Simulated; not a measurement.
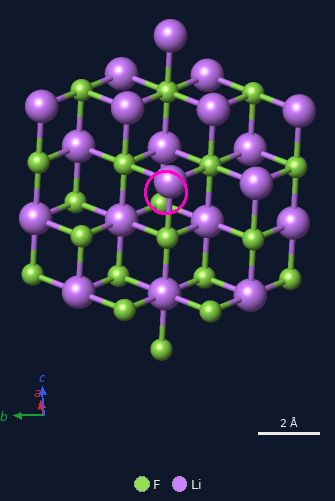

Perfect LiF. The picture is a ball-and-stick view of the atoms within 5.4 Å of one point, in a slice 3.4 Å thick across the line of sight, seen from a free direction.

Method: DFT, PBEsol, PAW, plane waves. Set-up: plane-wave cutoff 420 eV; k-point mesh 1 × 1 × 1; mesh shifted by (0.25, 0.25, 0.25); collinear spin. Fermi-Dirac smearing of 0.01 eV. The axes drawn are those of the host's conventional cell.

An extra lithium atom is put between the host's atoms (an interstitial) at the ringed place, in charge state 0. The supercell has 64 sites, and the atoms are relaxed at the host's cell.

> Predict the relaxed surroundings of the defect.

The Li atom starts at a place that has, in the undisturbed host, about 4 Li at 1.73 to 1.74 Å, 4 F at 1.73 to 1.74 Å around it and ends with 4 F at 1.78 Å. Of the host's atoms, a lithium atom moves furthest from its site, by 0.45 Å. The cell's net moment is 1.00 μB.

The relaxed defect, seen from the same direction:

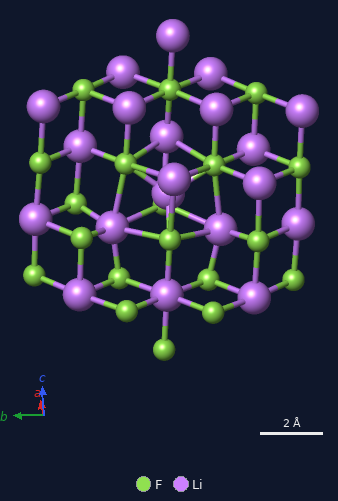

Limits of the set-up: the periodic images lie only 8.0 Å apart, so the values are limited by the cell's size.

Time and hardware: the PBEsol relaxation behind this (65 atoms in its input) needed 65 s of wall time on 8 threads of AMD EPYC 7R13. Command: `dft run in.yaml --threads 8 --pin off --max-ram 13300MiB --runs-dir r --events-out ev --progress --plain`. The machine was shared, and the program was a development build.
